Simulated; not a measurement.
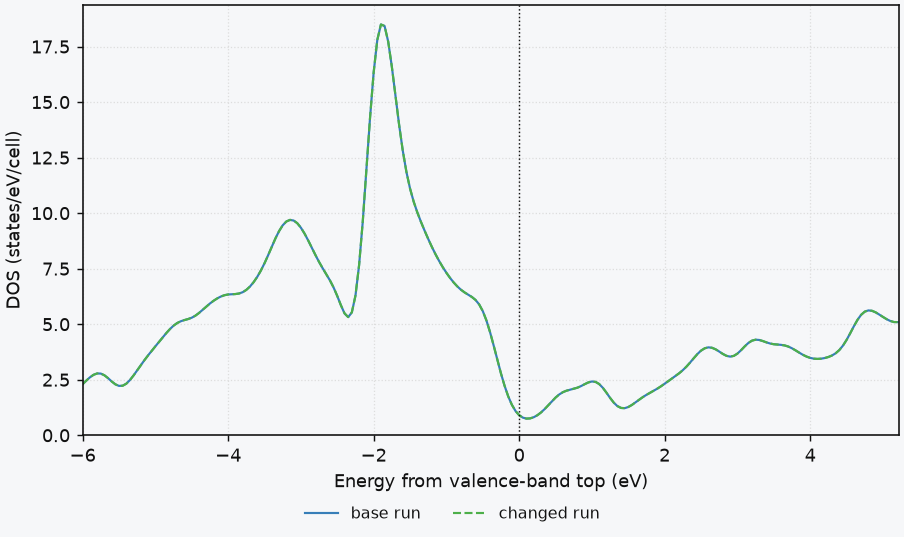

Densities of states of two runs on Cu₂HgGeSe₄, space group P1 (No. 1), 8 atoms in the cell, each from its own valence-band top, built from the levels of each run's k mesh with Gaussians 0.4 eV wide, which blur the band edges.

Base run: DFT with PBEsol, PAW plane waves, Ueff = 5.92 eV on Cu d, spin-polarised, 4×4×4 k mesh, 420 eV cutoff, Fermi-Dirac smearing of 0.1 eV.

The second run changes basis.ecutwfc from 420 eV to 550 eV.

### What does the change do to the electronic structure?

Almost nothing at this scale: the two curves lie nearly on top of each other. Both runs have a gap of 0.23 eV on their mesh. The free energy falls by 1.5 meV an atom.

On the base run: The structure was built from a prototype or by substitution, so it need not be a known phase. The atoms aren't at rest in this cell (largest force 2.4 eV/Å), so the relaxed material can differ. The run started without moments. Spin-orbit coupling is left out, which matters for Hg.

Of two timed runs behind this (inputs of 8 atoms), the shorter took 50 s of wall time and the longer 71 s, on one thread of Intel Xeon 6975P-C (Granite Rapids). The hosts were shared, so the times are rough. The program was a development build.
